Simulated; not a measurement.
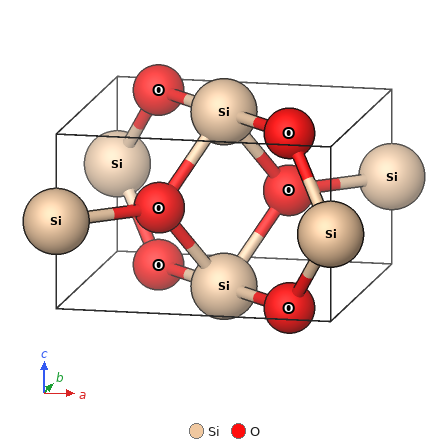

System: SiO₂, space group P4_2/mnm (No. 136) (cell built by us, not taken from a database). The picture shows the cell.

The given structure:
```yaml
crystal:
  lattice:
    - [4.23619, 0.00000, 0.00000]
    - [0.00000, 4.23619, 0.00000]
    - [0.00000, 0.00000, 2.69044]
  atoms:
    - { symbol: Si, position: [0.00000, 0.00000, 0.50000] }
    - { symbol: Si, position: [0.50000, 0.50000, 0.00000] }
    - { symbol: O, position: [0.30698, 0.30698, 0.50000] }
    - { symbol: O, position: [0.19302, 0.80698, 0.00000] }
    - { symbol: O, position: [0.69302, 0.69302, 0.50000] }
    - { symbol: O, position: [0.80698, 0.19302, 0.00000] }
```

Method: harmonic phonon frequencies at the irreducible points of a q mesh with atoms at rest in the given cell, q in fractions of the reciprocal cell vectors, no long-range term at q = 0, imaginary frequencies are negative, the first points where there are many; plane waves with PAW datasets. Level: PBE, no spin polarisation.

wave cutoff 420 eV; k mesh 6×6×8; occupations fixed; pressure 0 GPa; phonon method linear response; q mesh 2×2×4.

Describe the result: the phonon frequencies at several wave vectors (in fractions of the reciprocal vectors of the given cell).

No frequency is imaginary, so the structure is stable to these displacements at the wave vectors computed. The highest mode among the wave vectors computed lies at 976.1 cm⁻¹, at (0 0 0.25) (at the zone centre itself the field of polar modes is left out).

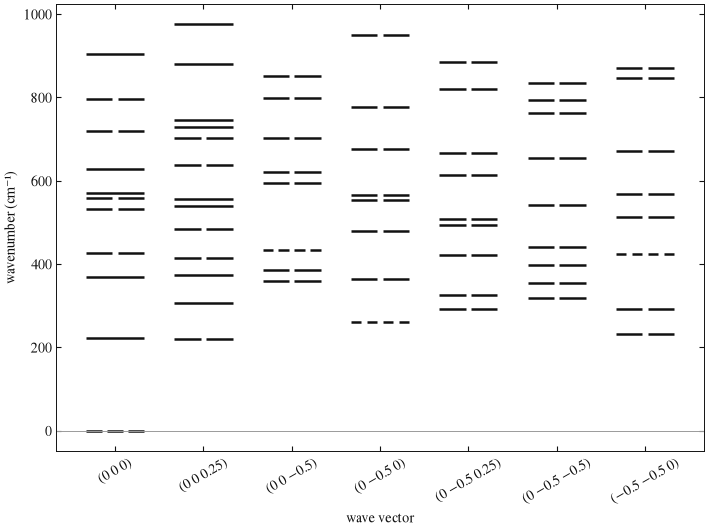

Imaginary frequencies are drawn as negative.

The PBE phonon run behind this took 7.2 min (wall time) on one thread of Intel Xeon Platinum 8375C (Ice Lake), with a peak memory of 0.92 GiB. Command: `dft run input.yaml --threads 1 --pin off --max-ram 2048MiB --backend cpu --events-out ev --progress --plain --runs-dir out`. The host was shared with other jobs. The program was a development build.
